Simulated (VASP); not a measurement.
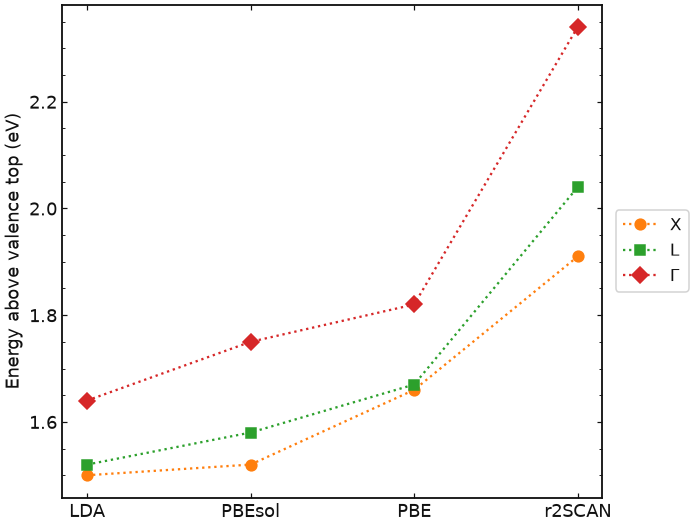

Lowest conduction level at each named k point, counted from the valence-band top at Γ, by several methods on one cell of zincblende GaP, space group F-43m, 2 atoms in the primitive cell, relaxed with r2SCAN; cubic a = 5.451 Å. All runs are without spin-orbit coupling and carry no moments. In some of the methods the smallest gap lies off these points.

| method | program | X (eV) | L (eV) | Γ (eV) |
| --- | --- | --- | --- | --- |
| LDA | VASP | 1.50 | 1.52 | 1.64 |
| PBEsol | VASP | 1.52 | 1.58 | 1.75 |
| PBE | VASP | 1.66 | 1.67 | 1.82 |
| r2SCAN | VASP | 1.91 | 2.04 | 2.34 |

Q: One method is left out: G0W0@PBE. Predict its row. It was run as: PBE, VASP PAW GW set, 4×4×4 k mesh, 400 eV cutoff, Gaussian smearing of 0.01 eV (VASP 6.6.1), G0W0 with empty bands 120, screening cutoff 120 eV and frequency points 64.

A: It starts from PBE, whose row gives 1.66 eV at X. G0W0@PBE gives 2.09 eV at X, 2.43 eV at L and 2.72 eV at Γ, which is +0.43 eV from PBE at X.

Q: Does G0W0@PBE shift these levels rigidly from PBE?

A: The shifts are +0.43 eV at X, +0.76 eV at L and +0.90 eV at Γ, and at points that aren't plotted +0.54 eV (W): over the named points that both runs hold, a spread of 0.47 eV on a mean of 0.66 eV, so one shift doesn't describe them.

Q: How do the methods rank at X?

A: From low to high: LDA 1.50, PBEsol 1.52, PBE 1.66, r2SCAN 1.91, G0W0@PBE 2.09 eV. Too close to rank are LDA against PBEsol (different potentials).

Settings. LDA: VASP PAW recommended LDA set, 8×8×8 k mesh, 520 eV cutoff, Gaussian smearing of 0.01 eV (VASP). PBEsol: VASP PAW recommended PBE set, 8×8×8 k mesh, 520 eV cutoff, Gaussian smearing of 0.01 eV (VASP 6.6.1). PBE: VASP PAW recommended PBE set, 8×8×8 k mesh, 520 eV cutoff, Fermi-Dirac smearing of 0.02 eV (VASP 6.6.1). r2SCAN: VASP PAW recommended PBE set, 8×8×8 k mesh, 520 eV cutoff, Gaussian smearing of 0.01 eV (VASP).

These are five of the 6 methods that were run on this cell. Measured GaP has its conduction bottom near X; the order of its valleys hangs on the functional and the volume. LDA, GGA and most meta-GGA functionals understate gaps. PBEsol and r2SCAN: the PAW data sets were made with another functional. G0W0@PBE: the k mesh is coarse, so the values aren't converged. G0W0@PBE: the filled d shell of Ga makes such GW gaps lie low. Over all k points computed the smallest gap is 1.45 eV in LDA, 1.47 eV in PBEsol, 1.60 eV in PBE and 1.86 eV in r2SCAN, from the valence top at Γ to the conduction bottom at a point off the named ones. The GW values are at finite bands, cutoffs and mesh, short of the basis limit.
